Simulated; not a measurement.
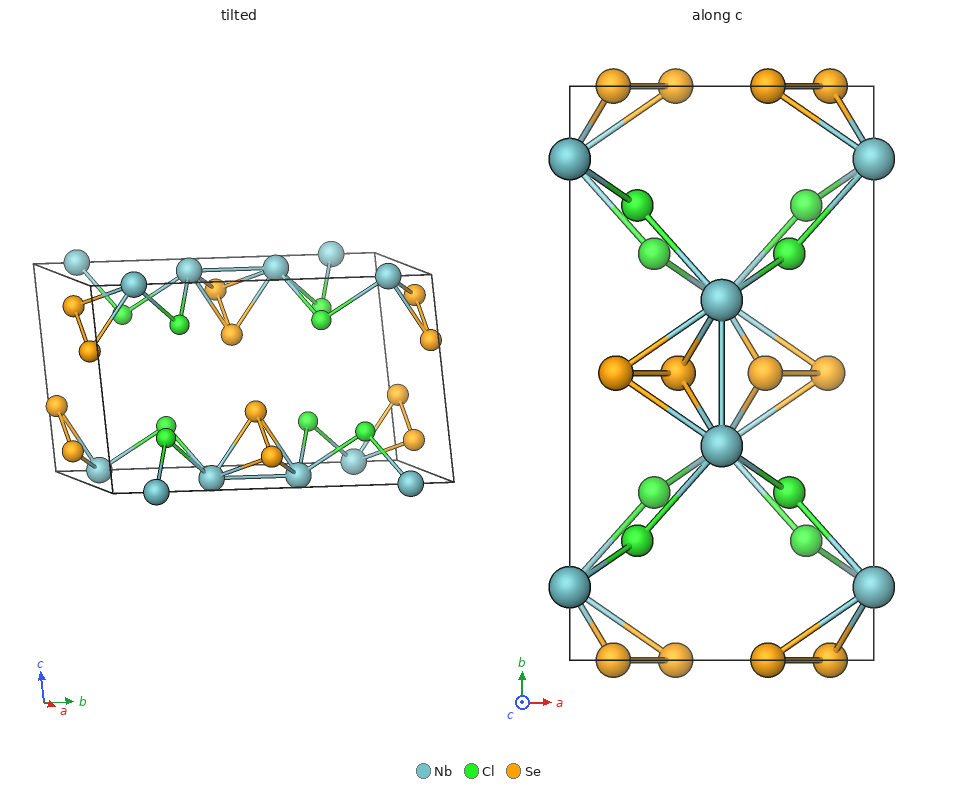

The image is a ball-and-stick drawing of a crystal, viewed slightly off an axis and along the c axis. The box is the conventional unit cell; atoms on or close to its faces, edges and corners are drawn wherever they repeat. Cell: a = 6.46 Å, b = 11.32 Å, c = 6.87 Å, α = 90.00°, β = 111.82°, γ = 90.00°.

Provenance: a generated cell, made by putting these elements into a known structure type (the compound may or may not exist in this form); not relaxed. A calculation with the program used it as input.

> Describe the arrangement of the atoms.

The stoichiometry is NbSe$_{2}$Cl$_{2}$. Its lattice is base-centred monoclinic, its space group C2/m (No. 12). In the cell are 4 Nb, 8 Se, 8 Cl, which makes 4 formula units. Around each Nb lie four Cl, four Se and one Nb (about 2.7 Å to Cl, 2.5 Å to Se, 2.9 Å to Nb). The Cl atoms are each bonded to two Nb in a bent arrangement at about 2.7 Å. About every Se there are two Nb and one Se in a trigonal pyramidal arrangement (about 2.5 Å to Nb, 2.2 Å to Se). The contacts within bonding distance build NbSe2Cl2 layers parallel to (001).

The calculation used DFT, PAW plane waves, PBE, with wavefunction cutoff 420 eV, k-points about 0.25 Å⁻¹ apart, Gaussian smearing of 0.013 eV, no spin polarisation.

> Is the electronic structure metallic or gapped?

A semiconductor at this level, with a gap of 1.09 eV on the k-mesh.

> What are the atomic charges by Bader's partition?

Nb +1.62 e; Se -0.21 e; Cl -0.60 e.

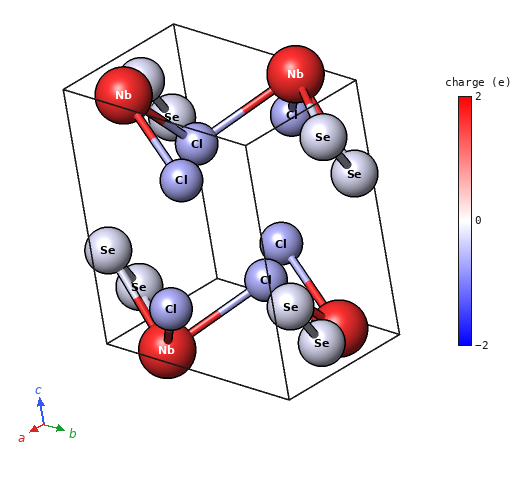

The atoms coloured by those charges. The run's cell of 10 atoms is drawn, so axes and origin can differ from the first picture.

> Do the forces and the stress vanish for this geometry?

No. The largest force is 2.13 eV/Å. The pressure is 4.8 GPa, so the cell would expand.

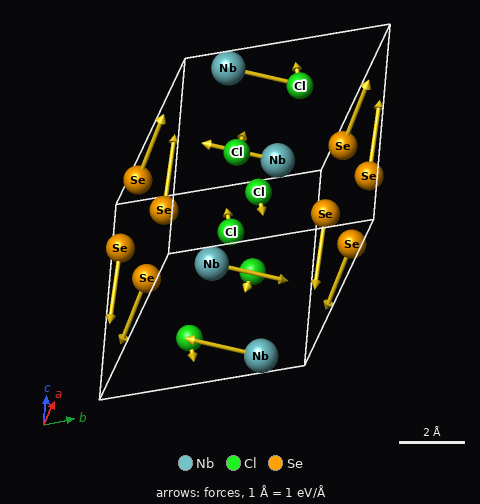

The forces as arrows. The run's cell of 10 atoms is drawn, so axes and origin can differ from the first picture.

Time and hardware: the run behind this (10 atoms in its input) took 3.2 min of wall time on one thread (processor not recorded). The program was a development build.
